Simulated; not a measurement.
# Energy of LaMg along a strain of the cell

System: LaMg (Cmmm, 2 atoms in the cell).
Method: DFT PBE, scalar-relativistic, plane waves, PAW, no spin polarisation.

The 8 runs differ only in the geometry, by a strain of the cell at fixed fractional positions. Against run 5, the strain is εxx = η, εxy = 0.07 η and εyy = η. The structure was built on a prototype by a generator; it need not be a known phase.

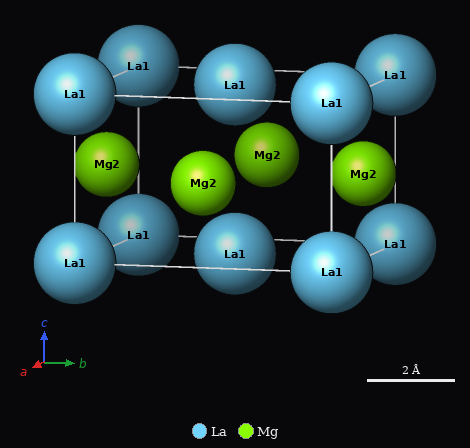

Figure 1. The structure of run 5 (spheres-only view of the cell 2 times as large as that of the calculation, set on its symmetry axes, seen slightly off an axis; atoms are numbered from 1 in the order of the input).

**Input of run 5**
```yaml
crystal:
  lattice:
    - [4.1120771072, -0.277441347, 0.0]
    - [-0.277441347, 4.1120771072, 0.0]
    - [0.0, 0.0, 3.9634478142]
  atoms:
    - { symbol: La, position: [0.0, 0.0, 0.0] }
    - { symbol: Mg, position: [0.5, 0.5, 0.5] }
basis:
  ecutwfc: 420
kpoints:
  mp_grid: { grid: [12, 12, 12] }
hamiltonian:
  xc: pbe
scf:
  occupations: { method: gaussian, width: 0.15 }
output:
  forces: true
  stress: true
  eigenvalues: true
```

Command:
```bash
dft run input.yaml --threads 2 --pin off --max-ram 5120MiB --backend cpu --events-out ev --progress --plain --runs-dir out
```

Run 4 differs from it as follows:
```diff
-    - [4.1120771072, -0.277441347, 0.0]
-    - [-0.277441347, 4.1120771072, 0.0]
+    - [3.9634478142, -0.277441347, 0.0]
+    - [-0.277441347, 3.9634478142, 0.0]
```

**Results, with one run withheld**

| run | strain parameter η (%) | free energy per atom, from the lowest run given (meV) | pressure (GPa) |
| --- | --- | --- | --- |
| 1 | −14.5239 | 274.61 | 13.38 |
| 2 | −10.8930 | 123.04 | 7.99 |
| 3 | −7.2620 | 33.60 | 3.85 |
| 4 | −3.6310 | ? | ? |
| 5 | 0.0000 | 0.00 | −1.57 |
| 6 | 3.6310 | 37.73 | −3.26 |
| 7 | 7.2620 | 101.78 | −4.47 |
| 8 | 10.8930 | 186.18 | −5.30 |

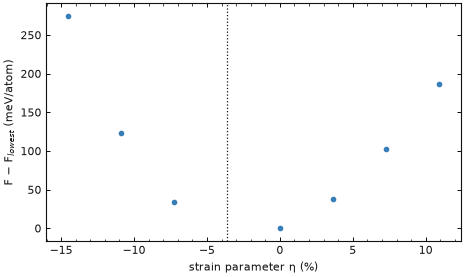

Figure 2. Free energy per atom of the runs given; the dotted line marks run 4.

Fit the runs given and predict run 4.

A cubic polynomial in the coordinate, fitted to the 7 runs given, misses them by at most 1.10 meV per atom. With x = η + 1.5561, it reads F = −7.5738 + 2.0242 x + 1.4502 x² − 0.029406 x³ (meV per atom). At run 4 it gives −5.27 meV per atom, and the run itself gives −4.17. The fit has its minimum at η = −2.2398 %. So low a polynomial doesn't follow these energies more closely.

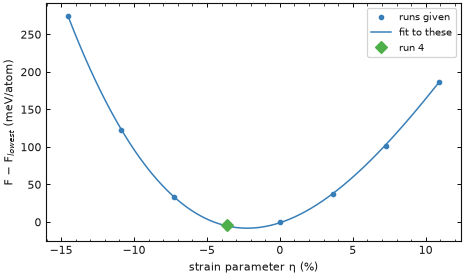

Figure 3. The fit and the withheld run.

**Output, shortened to warnings, some set-up lines, iterations and results (run 4)**
```
Basis set: ecut = 420 eV, 1215 PW (Γ), exchange–correlation on 54×54×54 points (8 copies of the dense FFT grid, shifted against one another)
Symmetry: 8 space group operations
k-points: 301 of 1728
Initial density: superposition of atomic densities (neutral atoms: chi_scale 0, normalization atom), corrected by the library's trained network
[...]
SCF iter   1: F=—  HF=-8174.008786 eV  |F-HF|=—  |Δ(HF+E_count)|=         —  Δρ=1.52e-3  dr2=1.12e-3  ethr=1.77e-3  ⟨swp⟩=3.8  Hψ=19579  notcnv=0
SCF iter   2: F=—  HF=-8174.009071 eV  |F-HF|=—  |Δ(HF+E_count)|=   2.85e-4  Δρ=9.56e-4  dr2=5.33e-4  ethr=5.32e-6  ⟨swp⟩=2.6  Hψ=10233  notcnv=0
SCF iter   3: F=—  HF=-8174.009298 eV  |F-HF|=—  |Δ(HF+E_count)|=   2.27e-4  Δρ=1.65e-4  dr2=1.56e-5  ethr=2.54e-6  ⟨swp⟩=2.0  Hψ=5285  notcnv=0
SCF iter   4: F=—  HF=-8174.009275 eV  |F-HF|=—  |Δ(HF+E_count)|=   2.27e-5  Δρ=6.66e-5  dr2=2.14e-6  ethr=7.43e-8  ⟨swp⟩=2.3  Hψ=7218  notcnv=0
SCF iter   5: F=-8174.009276 eV  HF=-8174.009276 eV  |F-HF|=1.38e-9  |Δ(HF+E_count)|=   9.86e-7  Δρ=1.02e-5  dr2=7.12e-8  ethr=1.02e-8  ⟨swp⟩=2.4  Hψ=6232  notcnv=0
SCF iter   6: F=-8174.009276 eV  HF=-8174.009276 eV  |F-HF|=4.03e-10  |Δ(HF+E_count)|=   1.38e-8  Δρ=3.86e-6  dr2=6.51e-9  ethr=3.39e-10  ⟨swp⟩=3.2  Hψ=18724  notcnv=0
SCF 1 converged in 6 iterations: F = -8174.009276 eV  dr2 = 6.51e-9
SCF converged after 6 iterations
Free energy (F): -8174.009276 eV
Harris-Foulkes:  -8174.009276 eV  (|F-HF|=4.03e-10)
Internal energy: -8173.984683 eV  (E = F + TS)
E sigma→0 (E₀):  -8173.996980 eV
Entropy (-TS):   -0.024593 eV (-12.297 meV/atom)
Fermi energy:    8.491729 eV
--- Per-component energies (eV) ---
  E_band       = -398.892408
  E_kinetic    = 266.700767
  E_local      = -2011.664733  (includes V_loc(G=0)·N_el)
  E_nonlocal   = 190.428692
  E_hartree    = 715.056019
  E_xc         = -167.337517
  E_vxc        = -183.646873  (∫ρ·V_xc dr)
  E_paw        = -5708.154600  (= ΣΔE_a)
  E_vpaw       = -90.821665  (= ΣTr[D̂ρ^β])
  E_aug_tail   = -0.000004  (compensation charges beyond the density's cutoff)
  E_ewald      = -1459.013308
  E_smearing   = -0.024593  (= −TS)
  E_closure    = 0.000000  (closes the sum)
  Σ components = -8174.009276   (vs F -8174.009276, Δ=0.00e0)
--- Forces (eV/Å), atoms counted from 1 ---
  atom   1  La    -0.00000000     0.00000000    -0.00000000
  atom   2  Mg     0.00000000    -0.00000000    -0.00000000
  max |Σ_I F_I| component: 3.94e-29 eV/Å
--- Stress (GPa, compression-positive) ---
        0.711720       4.833051       0.000000
        4.833051       0.711720       0.000000
        0.000000       0.000000       0.802635
  P = ⅓ Tr σ = 0.7420 GPa (7.420 kbar)
```

Run times: 8 timed runs behind this (PBE single point; inputs of 2 atoms) needed 6.2 to 10 s of wall time each (median 6.8 s), on 2 threads of Intel Xeon Platinum 8259CL (Skylake/Cascade Lake). The hosts were shared with other jobs. The program was a development build.
